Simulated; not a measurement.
```yaml
crystal:
  lattice:
    - [4.76847, 0.00001, -0.00001]
    - [0.00001, 4.77031, -0.00008]
    - [-0.00001, -0.00011, 6.42360]
  atoms:
    - { symbol: Sn, position: [0.99973, 0.99822, 0.00167] }
    - { symbol: Sn, position: [0.49974, 0.49822, 0.25167] }
    - { symbol: O, position: [0.30583, 0.30468, 0.00167] }
    - { symbol: O, position: [0.19364, 0.80468, 0.25167] }
    - { symbol: O, position: [0.80583, 0.19174, 0.25167] }
    - { symbol: O, position: [0.69364, 0.69174, 0.00167] }
    - { symbol: Sn, position: [0.99974, 0.99820, 0.50167] }
    - { symbol: Sn, position: [0.49973, 0.49820, 0.75167] }
    - { symbol: O, position: [0.30583, 0.30468, 0.50167] }
    - { symbol: O, position: [0.19364, 0.80468, 0.75167] }
    - { symbol: O, position: [0.80583, 0.19174, 0.75167] }
    - { symbol: O, position: [0.69364, 0.69174, 0.50167] }
```

Space group P4₂/mnm; started from the rutile prototype, which need not be the ambient phase; changed on purpose from its base cell (shaken).

The calculation used an electronic-structure code, DFT, PBEsol, plane waves, PAW.

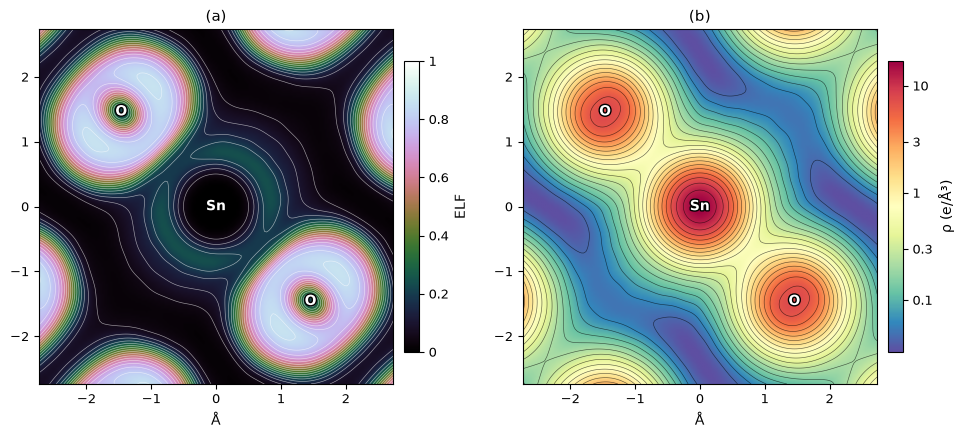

SnO2. (a) electron localisation function; (b) valence electron density on the (001) plane of the calculation cell.

The density is the valence pseudo-density of a PAW calculation; it isn't the true density close to the nuclei.

Q: What do the fields say about this system?

A: The plane passes through Sn and O nuclei. Sn–O (2.07 Å): ρ is about 0.66 e/Å³ halfway; the ELF peaks at about 0.80 in the valence shell of O, 0.6 Å from its nucleus, and is about 0.25 at the midpoint; no shared electron pair shows on this line. Between the atoms the lowest density in this plane is 0.03 e/Å³. The ELF also peaks beside O, away from the bonds: lone-pair regions.

Q: Metal or insulator at this level of theory?

A: It is gapped, with a Kohn–Sham gap of 0.92 eV on the k-point mesh, an upper bound to the gap of this method.

Time and hardware: the PBEsol relaxation behind this (12 atoms in its input) took 57 s on one NVIDIA H100 GPU, with 2 threads of AMD EPYC 7R13 (Zen 3). The host was shared with other jobs. The program was a development build.
